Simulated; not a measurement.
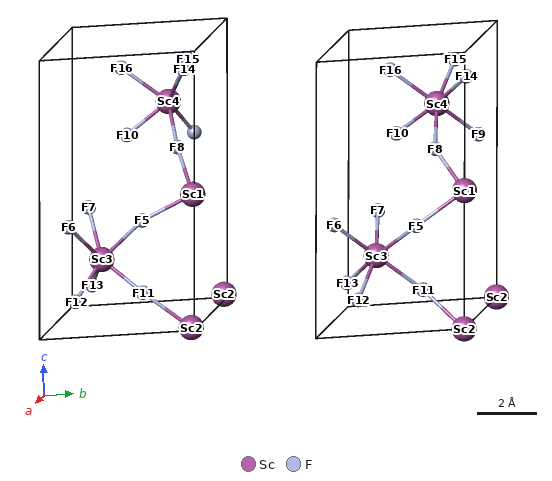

Two geometries of solid ScF3 (a generated structure, set up in P1) (coarse preliminary run), drawn at one scale. One is the start of a relaxation, the other its converged end. Style: ball-and-stick. Shown: the cell of the calculation, slightly off an axis.

Theory: DFT PBE, scalar-relativistic, plane waves, PAW. Settings: plane-wave cutoff 420 eV; k-point mesh 3 × 3 × 2; occupations gaussian; smearing width 0.1 eV; no spin polarisation; cell and atoms relaxed; force threshold 0.025 eV/Å; at most 60 steps.

> Which geometry has the lower energy?

The right one is the relaxed one. The atom that moves furthest relative to the cell is F13 (0.72 Å roughly along −b). Largest moves by element: F 0.72 Å, Sc 0.19 Å. Cell: a 5.580 → 5.345 Å (−4.2 %), b 5.570 → 5.345 Å (−4.0 %), c 9.781 → 9.685 Å (−1.0 %), α 90.3° → 90.0°, γ 119.2° → 120.0°. Volume −9.7 %. Some distances before and after: Sc1–F10 2.407 → 2.038 Å, Sc4–F15 1.752 → 2.039 Å, Sc2–F16 2.318 → 2.038 Å, Sc4–F14 2.288 → 2.039 Å. Bond angles that change, for instance: F6–Sc3–F11 129.7° → 164.0°, F6–Sc3–F13 137.7° → 104.8°, F9–Sc4–F14 137.4° → 104.8°. The space group (tolerance 0.01 Å) goes from P1 (No. 1) to P-31c (No. 163). Over 7 accepted moves (9 points after the start) the energy falls by 199 meV per atom. The largest force component goes from 5.3 to 0.0033 eV/Å. Pressure: 5.43 GPa at the start and −0.06 GPa at the end. The SCF was repeated twice at an unchanged geometry on a basis and grid sized afresh for the cell, which shifted the energy by 2.6 meV per atom at most. The run took 68 s on 4 threads of Arm Neoverse V1, on a shared host, peak memory 0.82 GiB.
